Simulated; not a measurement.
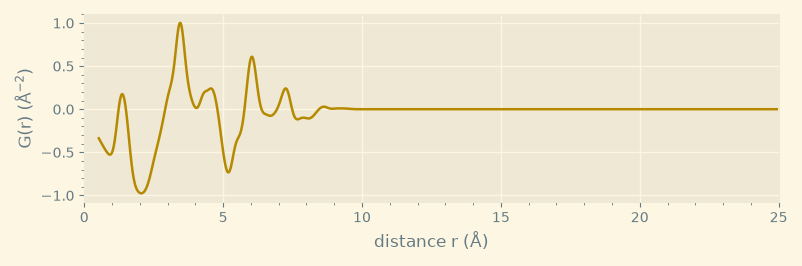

The curve is a calculated X-ray PDF: distances of the static structure, each pair weighted by the product of the atomic numbers (X-ray weights at Q = 0), broadened by Gaussians with σ = 0.15 Å, for spherical particles of KClO2 with the bulk structure: the bulk G(r) is multiplied by the envelope of a sphere of diameter D, 1 − 3r/2D + r³/2D³, with no surface relaxation. The number density is 0.0558 atoms per Å³. It is based on the input geometry of an electronic-structure calculation (not necessarily at equilibrium); the starting structure was generated, so it need not be a known form of this composition.

Q: How large are the particles?

A: About 10 Å (1.0 nm): the signal vanishes at r = D, fading from view somewhat earlier.

Q: Roughly how many atoms does one particle hold?

A: About 29 (number density 0.0558 Å⁻³ times πD³/6).
